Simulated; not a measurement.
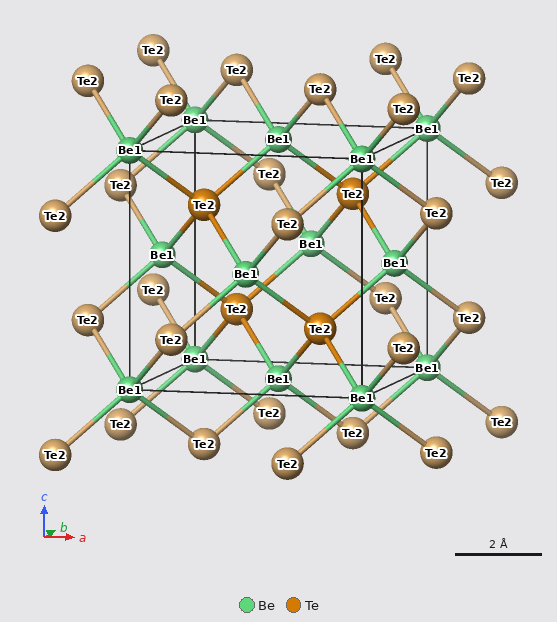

*The input geometry (ball-and-stick view of the cell 4 times as large as that of the calculation, set on its symmetry axes, seen slightly off an axis; neighbours outside the cell are drawn fainter; atoms are numbered from 1 in the order of the input).*

**Wannier-function calculation of BeTe**

BeTe (F-43m, 2 atoms in the cell), computed with maximally localised Wannier functions of PBE bands, plane waves, PAW, no spin polarisation.

The structure was built on a prototype by a generator. The geometry comes from this level: r2SCAN. It belongs to a series of runs on one base structure; here: anion p. Figures and captions count atoms from 1; the log counts them from 0 in places.

## What the program printed
```
scf.n_extra_bands = 6 over 9 filled bands (N_el = 18.0): the run solves 15 bands
Engine: dft, aarch64-unknown-linux-gnu
Pseudopotentials: kind: paw
Pseudopotential: Be, paw, valence charge 2, recommended cutoff 420 eV (normal), Be.paw
Pseudopotential: Te, paw, valence charge 16, recommended cutoff 420 eV (normal), Te.paw
Functional definition: PBE
  parameter kappa = 0.804
  parameter beta = 0.06672455060314922
  exchange = pbe_x(kappa = kappa, mu = beta*pi^2/3)
  correlation = pbe_c(beta = beta)
Crystal: 2 atoms, lattice volume = 45.264 Å³
Basis set: ecut = 420 eV, 893 PW (Γ)
Bands: 15, of which v1, the nominal top of the filled ones, is band 9 counted from 1 (8 counted from 0)
Symmetry: 24 space group operations
Space group: F-43m (ITA 216), of the structure as read, at distance tolerance 3.6e-5 Å
k-points: 16 of 216 (time reversal used)
Non-local potential: Be, projectors of the file, l = 0: 2, l = 1: 2, l = 2: 1
Non-local potential: Te, projectors of the file, l = 0: 2, l = 1: 2, l = 2: 2, l = 3: 2
PAW form: soft (Blöchl's): semilocal exchange-correlation on the pseudo side does not see the compensation charge
PAW one-centre angular grid: Be, 110 points (default); XC on 64 Gauss nodes
PAW one-centre angular grid: Te, 590 points (default); XC on 64 Gauss nodes
Initial density: superposition of atomic densities (neutral atoms: chi_scale 0, normalization atom), corrected by the library's trained network
Initial wavefunctions: pseudopotential atomic-orbital guess
Functional: x = pbe(κ = 0.804, μ = 0.2195149727645171), c = pbe(β = 0.06672455060314922)
SCF iter   1: F=—  HF=-7073.439244 eV  |F-HF|=—  |Δ(HF+E_count)|=         —  Δρ=5.69e-4  dr2=2.09e-4  ethr=1.77e-3  ⟨swp⟩=5.2  Hψ=1227  notcnv=0  defer=50
preconditioner: auto → none  [insulator: Δε(μ)=2.022 eV  Ē_g=11.832 eV  n_scr=14 (ndim 8)  ℏωp=15.6 eV  f_vac=0.010  ε∞_Penn≈2.7]
SCF iter   2: F=—  HF=-7073.439092 eV  |F-HF|=—  |Δ(HF+E_count)|=   1.52e-4  Δρ=3.66e-4  dr2=8.92e-5  ethr=1.16e-6  ⟨swp⟩=2.4  Hψ=551  notcnv=0  defer=60
SCF iter   3: F=—  HF=-7073.439074 eV  |F-HF|=—  |Δ(HF+E_count)|=   1.76e-5  Δρ=1.92e-4  dr2=1.36e-5  ethr=4.96e-7  ⟨swp⟩=2.5  Hψ=287  notcnv=0  defer=60
SCF iter   4: F=—  HF=-7073.439098 eV  |F-HF|=—  |Δ(HF+E_count)|=   2.38e-5  Δρ=1.10e-4  dr2=1.05e-5  ethr=7.55e-8  ⟨swp⟩=2.0  Hψ=354  notcnv=0  defer=64
SCF iter   5: F=—  HF=-7073.439095 eV  |F-HF|=—  |Δ(HF+E_count)|=   2.79e-6  Δρ=6.43e-5  dr2=3.56e-6  ethr=5.85e-8  ⟨swp⟩=1.0  Hψ=210  notcnv=0  defer=64
SCF iter   6: F=—  HF=-7073.439094 eV  |F-HF|=—  |Δ(HF+E_count)|=   1.29e-6  Δρ=2.10e-5  dr2=3.86e-7  ethr=1.98e-8  ⟨swp⟩=2.1  Hψ=299  notcnv=0  defer=64
SCF iter   7: F=-7073.439094 eV  HF=-7073.439094 eV  |F-HF|=3.14e-8  |Δ(HF+E_count)|=   1.35e-7  Δρ=6.56e-6  dr2=3.65e-8  ethr=5.56e-10  ⟨swp⟩=6.8  Hψ=1223  notcnv=0
SCF 1 converged in 7 iterations: F = -7073.439094 eV  dr2 = 3.65e-8
  greatest PAW one-centre occupation: 0.998 electrons in one spin orbital (limit 2), on the Te atom at site 1 (counted from 0), in its partial waves of l = 2
```

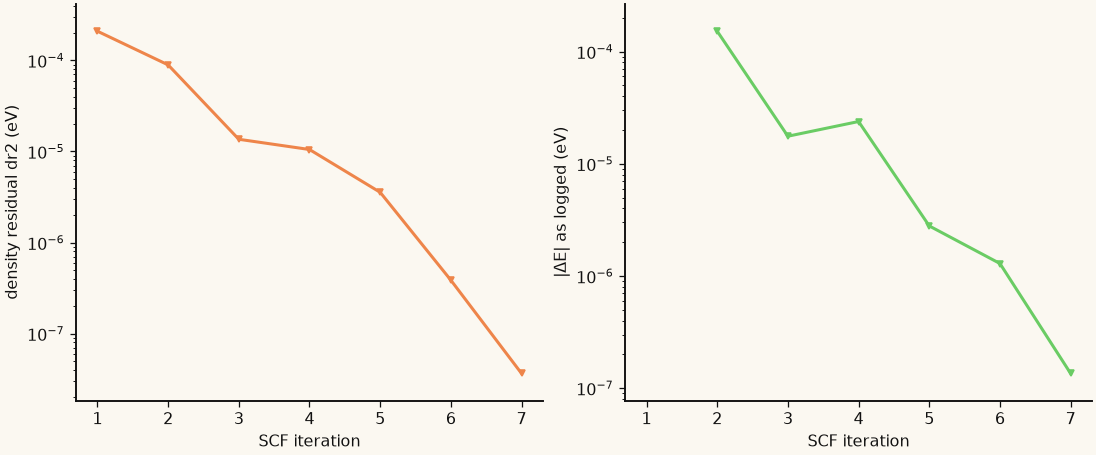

*Convergence of the self-consistent field: density residual dr2 and size of the energy change against the SCF iteration.*

The residual falls at every step.

```
NSCF: frozen V_eff on 62 k-points
NSCF: frozen V_eff on 19 k-points
the Wannier pass solved 19 of the 216 points of its mesh, and has the states at the others by symmetry: states obtained by the crystal's operations at points that were solved too leave a residual of 2.93e-13 eV (read by the count's bands and the next), within 6.67e-6 eV
SCF converged after 7 iterations
Free energy (F): -7073.439094 eV
Harris-Foulkes:  -7073.439094 eV  (|F-HF|=3.14e-8)
Internal energy: -7073.439094 eV  (E = F + TS)
E sigma→0 (E₀):  -7073.439094 eV
Fermi energy:    7.232886 eV
--- Per-component energies (eV) ---
  E_band       = -270.490230
  E_kinetic    = 199.527214
  E_local      = -1380.764051  (includes V_loc(G=0)·N_el)
  E_nonlocal   = -305.149080
  E_hartree    = 861.371330
  E_xc         = -143.234035
  E_vxc        = -123.962476  (∫ρ·V_xc dr)
  E_paw        = -4722.764582  (= ΣΔE_a)
  E_vpaw       = -382.877203  (= ΣTr[D̂ρ^β])
  E_aug_tail   = -0.000180  (compensation charges beyond the density's cutoff)
  E_ewald      = -1582.425711
  E_smearing   = -0.000000  (= −TS)
  E_closure    = -0.000000  (closes the sum)
  Σ components = -7073.439094   (vs F -7073.439094, Δ=0.00e0)
--- Band table (eV; the first three rows and the last of 16) ---
  k-point 0: bands = ["-28.9673", "-28.9673", "-28.9673", "-28.9553", "-28.9553", "-4.9767", "7.2329", "7.2329", "7.2329", "10.8706", "10.8706", "10.8706", "10.9598", "15.5227", "17.6469"]
  k-point 1: bands = ["-28.9669", "-28.9666", "-28.9666", "-28.9552", "-28.9552", "-4.7235", "5.2704", "6.8642", "6.8642", "10.6849", "11.4041", "11.4041", "12.9435", "16.1475", "16.4177"]
  k-point 2: bands = ["-28.9659", "-28.9653", "-28.9653", "-28.9548", "-28.9548", "-4.0929", "2.8495", "6.3343", "6.3343", "10.3964", "11.8702", "11.8702", "14.9892", "16.5296", "16.9172"]
  k-point 15: bands = ["-28.9668", "-28.9631", "-28.9612", "-28.9563", "-28.9535", "-3.1675", "2.5237", "3.9181", "4.2165", "10.9677", "11.5263", "14.5447", "14.8350", "18.2024", "18.9267"]
Wannier search: line search 1 of at most 3000: gauge-dependent spread (as the search counts it) 0.6261148 Å², largest recent change 7.2e-2 Å² and fall left 9.9e-5 Å² against conv_tol 1.0e-8 Å², 0 stops escaped
```

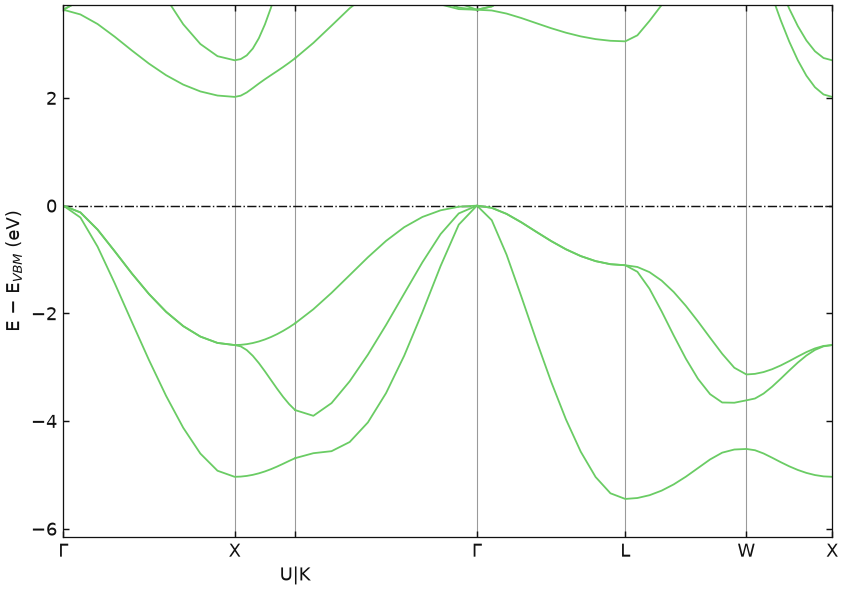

*Band structure along Γ–X–U|K–Γ–L–W–X, with energies from the valence-band top.*

There is a gap of 2.02 eV on this path, indirect, from Γ to X.

The run was set up as follows.

## Input file
```yaml
crystal:
  lattice:
    - [0.0, 2.8286236224, 2.8286236224]
    - [2.8286236224, 0.0, 2.8286236224]
    - [2.8286236224, 2.8286236224, 0.0]
  atoms:
    - { symbol: Be, position: [0.0, 0.0, 0.0] }
    - { symbol: Te, position: [0.25, 0.25, 0.25] }
kpoints:
  mp_grid: { grid: [6, 6, 6] }
  band_path:
    path:
      - [[0.0, 0.0, 0.0], [-0.5, -0.5, -1.40506151269e-33], [-0.375, -0.375, 0.25]]
      - [[-0.375, -1.63790699814e-17, 0.375], [0.0, 0.0, 0.0], [-1.09193799876e-17, -1.09193799876e-17, 0.5], [-0.5, -0.25, 0.25], [-0.5, -0.5, -1.40506151269e-33]]
    npoints: 10
hamiltonian:
  xc: pbe
scf:
  occupations: { method: fixed }
  n_extra_bands: 6
output:
  forces: false
  stress: false
  eigenvalues: true
  wannier:
    kmesh: [6, 6, 6]
    projections: [{ species: Te, l: p, shell: 5 }]
    minimise: true
    write_hr: true
    conv_tol: 1.0e-08
    max_iter: 3000
```

## File wannier.win
```
! dft wannier90 interface
! projections by site (counted from 0) and shell: 1 5P
! states of the run's bands (counted from 1): 7-9
! their least projectability: 0.7487
num_bands = 3
num_wann  = 3
num_iter  = 2000
conv_tol = 1e-8
conv_window = 5
guiding_centres = true
write_hr = true

begin unit_cell_cart
Ang
                      0.0             2.8286236224             2.8286236224
             2.8286236224                      0.0             2.8286236224
             2.8286236224             2.8286236224                      0.0
end unit_cell_cart

begin atoms_frac
Be                       0.0                      0.0                      0.0
Te                      0.25                     0.25                     0.25
end atoms_frac

mp_grid = 6 6 6
```

Launch command:
```bash
dft run input.yaml --threads 4 --pin off --max-ram 3686MiB --backend cpu --events-out ev --progress --plain --runs-dir out
```

## Results in brief

```csv
quantity,value
outcome,converged
space group (tolerance 0.01 Å),F-43m (216)
electrons treated,18
free energy,−7073.4391 eV
total spread of the Wannier functions,8.486 Å²
Fermi energy,7.233 eV
gap on the k-point mesh,2.02 eV
hardware,"4 threads of Arm Neoverse N1, 16 GiB of memory available, shared host"
wall time,2 s (CPU time 6.8 s)
peak memory,0.29 GiB
```

## Remarks

Spin-orbit coupling is left out, which matters for Te.
